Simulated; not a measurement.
## Al/MgO/Ti: conductance against the thickness of the layer

Aim: the conductance of Al/MgO/Ti junctions as the barrier thickens. The lower electrode is Al fcc(111), the upper one Ti hcp(0001); the barrier is MgO rock salt(111) (Mg and O faces). In the first transport cell, after relaxation, the nearest pair of electrode and barrier is Al–Mg at 2.94 Å, at a slant, at the lower face and Ti–O at 2.19 Å, at a slant, at the upper one. All share a net of side 2.857 Å, which strains the lower electrode by +0.0 %, the upper one by -2.5 % and the barrier by -4.9 %, against typed lattice constants near PBE's. The first steps treat the bulk electrodes alone.

Calculated with an electronic-structure code; PBE DFT, plane waves, PAW files, in the first sound run; inputs show where later runs differ.

## 1. Set-up

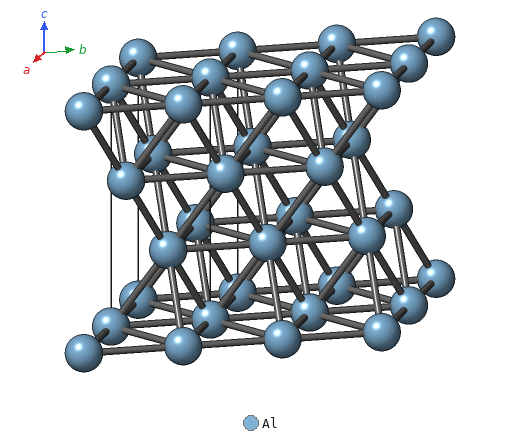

The starting structure, seen slightly off an axis (aluminium light blue). 2×3×1 cells are drawn. Some periodic images of atoms are drawn too.

Coordinates:

```cif
data_structure
_symmetry_space_group_name_H-M 'Fm-3m'
_symmetry_Int_Tables_number 225
_cell_length_a 4.0402
_cell_length_b 4.0402
_cell_length_c 4.0402
_cell_angle_alpha 90.000
_cell_angle_beta 90.000
_cell_angle_gamma 90.000
_cell_volume 65.95
loop_
_atom_site_label
_atom_site_type_symbol
_atom_site_symmetry_multiplicity
_atom_site_Wyckoff_symbol
_atom_site_fract_x
_atom_site_fract_y
_atom_site_fract_z
_atom_site_occupancy
Al1 Al 4 a 0.00000 0.00000 0.00000 1
```

## 2. The strained electrode, 3 atoms, electrode Al fcc(111)

The electrode is held to the junction's net and relaxed along the normal; its spacing is used for the ideal lead layers.

input.yaml

```yaml
crystal:
  lattice:
    - [2.857, 0.0, 0.0]
    - [-1.4285, 2.4742345786, 0.0]
    - [0.0, 0.0, 6.9969904098]
  atoms:
    - { symbol: Al, position: [0.0, 0.0, 0.0] }
    - { symbol: Al, position: [0.3333333333, 0.6666666667, 0.3333333333] }
    - { symbol: Al, position: [0.6666666667, 0.3333333333, 0.6666666667] }
kpoints:
  mp_grid: { grid: [18, 18, 4] }
scf:
  occupations: { method: fermi_dirac, width: 0.1 }
  max_iter: 150
hamiltonian:
  xc: pbe
relax:
  f_tol: 0.01
  max_steps: 40
  cell: { fix: [a, b, angles] }
```

Launch:

```sh
$ dft run input.yaml --threads 4 --pin off --max-ram 12288MiB --backend cpu --events-out ev --progress --plain --runs-dir out
```

Numbers of over 12 decimals in the logs are rounded to 6 here.

Log:

```text
Engine: dft, aarch64-unknown-linux-gnu
Pseudopotentials: kind: paw
Pseudopotential: Al, paw, valence charge 3, recommended cutoff 420 eV (normal), Al.paw
Functional definition: PBE
  parameter kappa = 0.804
  parameter beta = 0.066725
  exchange = pbe_x(kappa = kappa, mu = beta*pi^2/3)
  correlation = pbe_c(beta = beta)
Crystal: 3 atoms, lattice volume = 49.461 Å³
Basis set: ecut = 420 eV, 959 PW (Γ), exchange–correlation on 40×40×96 points (8 copies of the dense FFT grid, shifted against one another)
Bands: 9, of which v1, the nominal top of the filled ones, is band 5 counted from 1 (4 counted from 0)
Symmetry: 36 space group operations
Space group: R-3m (ITA 166), of the structure as read, at distance tolerance 3.7e-5 Å
k-points: 138 of 1296
Non-local potential: Al, projectors of the file, l = 0: 2, l = 1: 2, l = 2: 1
PAW form: soft (Blöchl's): semilocal exchange-correlation on the pseudo side does not see the compensation charge
PAW one-centre angular grid: Al, 110 points (default); XC on 64 Gauss nodes
Initial density: superposition of atomic densities (neutral atoms: chi_scale 0, normalization atom), corrected by the library's trained network
Initial wavefunctions: pseudopotential atomic-orbital guess
Functional: x = pbe(κ = 0.804, μ = 0.219515), c = pbe(β = 0.066725)
SCF iter   1: F=—  HF=-1612.534530 eV  |F-HF|=—  |Δ(HF+E_count)|=         —  Δρ=4.74e-4  dr2=3.48e-5  ethr=1.77e-3  ⟨swp⟩=6.1  Hψ=22246  notcnv=0  defer=21
automatic band count: the SCF goes on with 13 bands, as 9 were too few: the levels above may hold too much charge
preconditioner: auto → none  [metal: Δε(μ)=0.028 eV  Ē_g=10.358 eV  σ=0.100 eV  W_gap=0.07  n_scr=4 (ndim 8)  ℏωp=15.8 eV  f_vac=0.000  D(μ)=1.20/eV (n_scr^D=4)  sad-step TF]
SCF iter   2: F=—  HF=-1612.534657 eV  |F-HF|=—  |Δ(HF+E_count)|=   1.27e-4  Δρ=2.69e-4  dr2=1.25e-5  ethr=3.86e-7  ⟨swp⟩=2.1  Hψ=3382  notcnv=0  defer=23
iter 3 did not close the SCF: its close was put off for the readings that it lacked (scf_convergence_deferred on its scf_iter line)
SCF iter   3: F=-1612.534690 eV  HF=-1612.534690 eV  |F-HF|=5.73e-9  |Δ(HF+E_count)|=   3.26e-5  Δρ=1.61e-5  dr2=9.31e-8  ethr=1.39e-7  ⟨swp⟩=2.0  Hψ=2148  notcnv=0  defer=23
iter 4 did not close the SCF: its close was put off for the readings that it lacked (scf_convergence_deferred on its scf_iter line)
SCF iter   4: F=-1612.534690 eV  HF=-1612.534690 eV  |F-HF|=2.31e-9  |Δ(HF+E_count)|=  6.06e-10  Δρ=3.47e-6  dr2=2.78e-9  ethr=1.03e-9  ⟨swp⟩=2.0  Hψ=2157  notcnv=0  defer=23
iter 5 did not close the SCF: its close was put off for the readings that it lacked (scf_convergence_deferred on its scf_iter line)
SCF iter   5: F=-1612.534690 eV  HF=-1612.534690 eV  |F-HF|=3.01e-10  |Δ(HF+E_count)|=   2.25e-9  Δρ=1.32e-6  dr2=4.59e-10  ethr=3.08e-11  ⟨swp⟩=1.8  Hψ=1953  notcnv=0  defer=23
SCF iter   6: F=-1612.534690 eV  HF=-1612.534690 eV  |F-HF|=2.07e-11  |Δ(HF+E_count)|=  3.11e-10  Δρ=2.90e-7  dr2=2.02e-11  ethr=5.10e-12  ⟨swp⟩=1.0  Hψ=4483  notcnv=0
SCF 1 converged in 6 iterations: F = -1612.534690 eV  dr2 = 2.02e-11
  greatest PAW one-centre occupation: 0.446 electrons in one spin orbital (limit 2), on the Al atom at site 2 (counted from 0), in its partial waves of l = 0
relax step   1: F+E_penalty+E_count = -1612.53468962 eV  Δ(F+E_penalty+E_count) = +0.000e0 eV  max|allowed force component| = 1.328e-27 eV/Å  Δτ_max = 0.0000 Å  P = +0.049 GPa  Ω = 49.461 Å³  fix = [a, b, alpha, beta, gamma]  reactions: a +0.225, b +0.225 GPa  (6 SCF iters, dr2 threshold 1.00e-7 eV, accepted)
Crystal: 3 atoms, lattice volume = 49.358 Å³
Bands: 13, of which v1, the nominal top of the filled ones, is band 5 counted from 1 (4 counted from 0)
Initial density: handed on by an earlier stage of this run
Initial wavefunctions: those handed on with the density
iter 1 solved again at ethr=1.12e-7 eV; its pass at ethr=3.10e-3 eV (dr2=1.01e-5 eV) is discarded
SCF iter   1: F=—  HF=-1612.534777 eV  |F-HF|=—  |Δ(HF+E_count)|=         —  Δρ=1.34e-4  dr2=1.05e-5  ethr=1.12e-7  ⟨swp⟩=2.4  Hψ=12058  notcnv=0
preconditioner: auto → none  [metal: Δε(μ)=0.004 eV  Ē_g=10.372 eV  σ=0.100 eV  W_gap=0.01  n_scr=4 (ndim 8)  ℏωp=15.9 eV  f_vac=0.000  D(μ)=1.20/eV (n_scr^D=4)]
SCF iter   2: F=—  HF=-1612.534825 eV  |F-HF|=—  |Δ(HF+E_count)|=   4.84e-5  Δρ=5.51e-5  dr2=1.72e-6  ethr=1.12e-7  ⟨swp⟩=1.0  Hψ=1794  notcnv=0
iter 3 did not close the SCF: its close was put off for the readings that it lacked (scf_convergence_deferred on its scf_iter line)
SCF iter   3: F=-1612.534824 eV  HF=-1612.534824 eV  |F-HF|=3.03e-9  |Δ(HF+E_count)|=   8.75e-7  Δρ=2.61e-6  dr2=2.76e-9  ethr=1.92e-8  ⟨swp⟩=1.0  Hψ=1802  notcnv=0
iter 4 did not close the SCF: its close was put off for the readings that it lacked (scf_convergence_deferred on its scf_iter line)
SCF iter   4: F=-1612.534824 eV  HF=-1612.534824 eV  |F-HF|=6.59e-12  |Δ(HF+E_count)|=   3.54e-9  Δρ=3.35e-7  dr2=4.85e-11  ethr=3.07e-11  ⟨swp⟩=2.3  Hψ=2415  notcnv=0
iter 5 did not close the SCF: its close was put off for the readings that it lacked (scf_convergence_deferred on its scf_iter line)
SCF iter   5: F=-1612.534824 eV  HF=-1612.534824 eV  |F-HF|=4.55e-13  |Δ(HF+E_count)|=  3.64e-12  Δρ=5.05e-8  dr2=6.39e-13  ethr=1.00e-12  ⟨swp⟩=1.0  Hψ=1794  notcnv=0
SCF iter   6: F=-1612.534824 eV  HF=-1612.534824 eV  |F-HF|=4.55e-13  |Δ(HF+E_count)|=    0.00e0  Δρ=2.58e-9  dr2=2.49e-15  ethr=1.00e-12  ⟨swp⟩=1.0  Hψ=4140  notcnv=0
SCF 2 converged in 6 iterations: F = -1612.534824 eV  dr2 = 2.49e-15
relax step   2: F+E_penalty+E_count = -1612.53482426 eV  Δ(F+E_penalty+E_count) = -1.346e-4 eV  max|allowed force component| = 4.761e-28 eV/Å  Δτ_max = 0.0000 Å  P = +0.214 GPa  Ω = 49.358 Å³  energy of the carried Pulay correction = +4.729e-5 eV  fix = [a, b, alpha, beta, gamma]  reactions: a +0.306, b +0.306 GPa  (6 SCF iters, dr2 threshold 2.30e-7 eV, accepted)
Initial wavefunctions: pseudopotential atomic-orbital guess (no wavefunctions were taken with the density)
iter 1 solved again at ethr=1.21e-9 eV; its pass at ethr=3.10e-3 eV (dr2=1.08e-7 eV) is discarded
SCF iter   1: F=—  HF=-1612.534729 eV  |F-HF|=—  |Δ(HF+E_count)|=         —  Δρ=3.49e-6  dr2=2.22e-9  ethr=1.21e-9  ⟨swp⟩=3.1  Hψ=17064  notcnv=0
SCF iter   2: F=—  HF=-1612.534781 eV  |F-HF|=—  |Δ(HF+E_count)|=   5.23e-5  Δρ=1.52e-6  dr2=6.58e-10  ethr=2.47e-11  ⟨swp⟩=3.1  Hψ=2992  notcnv=0
SCF iter   3: F=—  HF=-1612.534781 eV  |F-HF|=—  |Δ(HF+E_count)|=  1.07e-10  Δρ=1.04e-6  dr2=2.54e-10  ethr=7.31e-12  ⟨swp⟩=1.0  Hψ=1794  notcnv=0
iter 4 did not close the SCF: its close was put off for the readings that it lacked (scf_convergence_deferred on its scf_iter line)
SCF iter   4: F=-1612.534781 eV  HF=-1612.534781 eV  |F-HF|=0.00e0  |Δ(HF+E_count)|=  2.40e-10  Δρ=2.30e-7  dr2=2.20e-11  ethr=2.82e-12  ⟨swp⟩=2.0  Hψ=2418  notcnv=0
iter 5 did not close the SCF: its close was put off for the readings that it lacked (scf_convergence_deferred on its scf_iter line)
SCF iter   5: F=-1612.534781 eV  HF=-1612.534781 eV  |F-HF|=0.00e0  |Δ(HF+E_count)|=  1.14e-12  Δρ=1.26e-7  dr2=6.05e-12  ethr=1.00e-12  ⟨swp⟩=1.0  Hψ=1794  notcnv=0
iter 6 did not close the SCF: its close was put off for the readings that it lacked (scf_convergence_deferred on its scf_iter line)
SCF iter   6: F=-1612.534781 eV  HF=-1612.534781 eV  |F-HF|=2.27e-13  |Δ(HF+E_count)|=  2.27e-13  Δρ=6.27e-8  dr2=1.44e-12  ethr=1.00e-12  ⟨swp⟩=1.0  Hψ=1794  notcnv=0
iter 7 did not close the SCF: its close was put off for the readings that it lacked (scf_convergence_deferred on its scf_iter line)
SCF iter   7: F=-1612.534781 eV  HF=-1612.534781 eV  |F-HF|=4.55e-13  |Δ(HF+E_count)|=  4.55e-13  Δρ=2.91e-8  dr2=3.07e-13  ethr=1.00e-12  ⟨swp⟩=1.0  Hψ=1794  notcnv=0
SCF iter   8: F=-1612.534781 eV  HF=-1612.534781 eV  |F-HF|=0.00e0  |Δ(HF+E_count)|=  6.82e-13  Δρ=9.44e-9  dr2=3.24e-14  ethr=1.00e-12  ⟨swp⟩=2.0  Hψ=4772  notcnv=0
SCF 3 converged in 8 iterations: F = -1612.534781 eV  dr2 = 3.24e-14
relax step   3: F+E_penalty+E_count = -1612.53478143 eV  Δ(F+E_penalty+E_count) = +4.283e-5 eV  max|allowed force component| = 1.202e-27 eV/Å  Δτ_max = 0.0000 Å  P = +0.213 GPa  Ω = 49.358 Å³  fix = [a, b, alpha, beta, gamma]  reactions: a +0.305, b +0.305 GPa  stress off target by 2.91e-2 GPa on what of the cell is left free  SCF on the basis re-selected at this cell (its energy is not comparable with the rows above)  (8 SCF iters)
basis re-selected at this cell: Δ(F+E_penalty+E_count) = +4.283e-5 eV, ΔP = -0.001 GPa vs the last step (what re-selecting the basis moved, of the pressure what is left beyond the Pulay correction that the steps carried, after the strain that the cell walked since its last selection, with what the two solves' SCF thresholds leave and, on support functions, any second-order correction that the steps lacked; it is no m [...]
SCF converged after 8 iterations
Free energy (F): -1612.534781 eV
Harris-Foulkes:  -1612.534781 eV  (|F-HF|=0.00e0)
Internal energy: -1612.495256 eV  (E = F + TS)
E sigma→0 (E₀):  -1612.515019 eV
Entropy (-TS):   -0.039526 eV (-13.175 meV/atom)
Fermi energy:    7.965341 eV
--- Per-component energies (eV) ---
  E_band       = 31.916367
  E_kinetic    = 68.444909
  E_local      = 29.821711  (includes V_loc(G=0)·N_el)
  E_nonlocal   = 30.951214
  E_hartree    = 0.315658
  E_xc         = -119.249302
  E_vxc        = -86.942649  (∫ρ·V_xc dr)
  E_paw        = -1402.023166  (= ΣΔE_a)
  E_vpaw       = -10.990128  (= ΣTr[D̂ρ^β])
  E_aug_tail   = -0.000007  (compensation charges beyond the density's cutoff)
  E_ewald      = -220.756273
  E_smearing   = -0.039526  (= −TS)
  E_closure    = 0.000000  (closes the sum)
  Σ components = -1612.534781   (vs F -1612.534781, Δ=0.00e0)
--- Forces (eV/Å), atoms counted from 1 ---
  atom   1  Al     0.00000000     0.00000000     0.00000000
  atom   2  Al     0.00000000     0.00000000     0.00000000
  atom   3  Al     0.00000000     0.00000000    -0.00000000
  max |Σ_I F_I| component: 1.80e-27 eV/Å
--- Stress (GPa, compression-positive) ---
        0.305287       0.000000      -0.000000
        0.000000       0.305287       0.000000
       -0.000000       0.000000       0.029060
  P = ⅓ Tr σ = 0.2132 GPa (2.132 kbar)
--- Relaxed structure (2 steps of the walk, 2 accepted, 1 SCFs on fresh bases) ---
  F+E_penalty+E_count = -1612.53478143 eV   max|allowed force component| = 1.202e-27 eV/Å   (the final SCF, on the basis selected at the relaxed cell)
  cell:  # Å, volume = 49.3579 Å³
    - [2.857000, 0, 0]
    - [-1.428500, 2.474235, 0]
    - [0, 0, 6.982414]
  atoms:
    - { symbol: Al, position: [0, 0, 0] }
    - { symbol: Al, position: [0.333333, 0.666667, 0.333333] }
    - { symbol: Al, position: [0.666667, 0.333333, 0.666667] }
```

It took 3.1 s on 4 threads of Arm Neoverse V2, shared host; peak memory 0.38 GiB.

Relaxation path:

```
step  energy less that of the first step (eV)  largest force component (eV/Å)  pressure (GPa)  volume (Å³)
   1                                   0.0000                          0.0000            0.05        49.46
   2                                  -0.0001                          0.0000            0.21        49.36
  3*                                  -0.0001                          0.0000            0.21        49.36
```

Relaxation steps marked * repeat the geometry before them on a plane-wave basis chosen anew for their cell, so energy and pressure can jump there.

The run keeps the 36 symmetry operations that it works with, so distortions that break them were not tested.

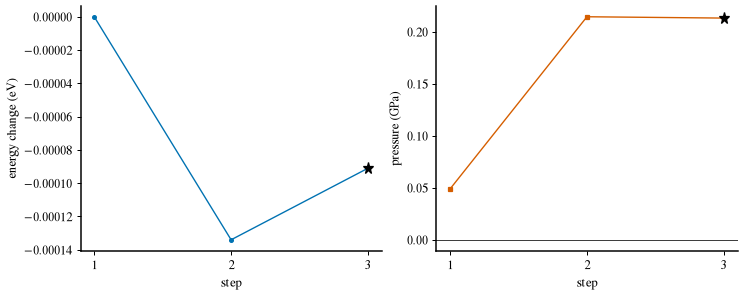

Energy and pressure along the relaxation. Stars mark steps on a basis chosen anew.

```
     cell as run  before  after  change
           a (Å)   2.857  2.857  -0.0 %
           b (Å)   2.857  2.857  -0.0 %
           c (Å)   6.997  6.982  -0.2 %
volume (Å³/atom)   16.49  16.45  -0.2 %
```

The relaxed structure:

```xyz
3
Lattice="2.8570 0.0000 0.0000 -1.4285 2.4742 0.0000 0.0000 0.0000 6.9824" Properties=species:S:1:pos:R:3 pbc="T T T"
Al    0.0000    0.0000    0.0000
Al    0.0000    1.6495    2.3275
Al    1.4285    0.8247    4.6549
```

This step gave:

* free energy: -1612.5348 eV
* Fermi energy: 7.965 eV
* pressure: 0.2132 GPa

The cell shrank by 0.2 % in volume.

[end of part 1 of 6]

[Logs are printed without paths, hosts, clocks, repeated set-up lines and the standing remarks that a program may print on its own settings, such as how far it seeks lower states.]

[Hosts, paths, dates, database ids (printed as entryN), source tags and the programs' standing remarks are cut or masked in the printed files.]
